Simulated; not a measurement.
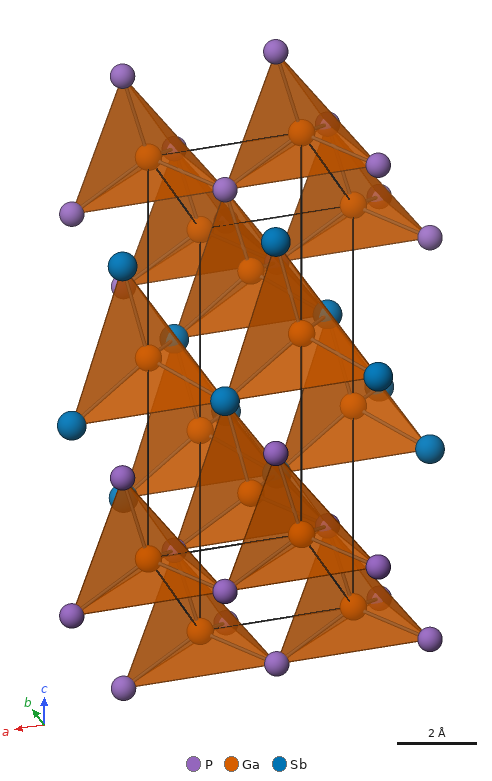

Crystal structure, polyhedral style, seen from a general direction. One conventional unit cell is outlined, and atoms on its boundary appear in each equivalent place. Some neighbours outside the box are added.

Ga2SbP, space group P-4m2 (No. 115), a = 4.10 Å, b = 4.10 Å, c = 11.56 Å, α = 90.00°, β = 90.00°, γ = 90.00°.

Electronic-structure method: difference of finished runs, DFT, PBE, plane waves, PAW. Parameters: 420 eV cutoff.

**What is the electronic character?**

A semiconductor at this level, with a gap of 0.31 eV.

Origin of the cell: a structure type filled with these elements by a generator (whether the compound takes this form wasn't checked). Earlier steps of the study may have refined or changed the cell and positions. It was run through an electronic-structure code as a DFT input.
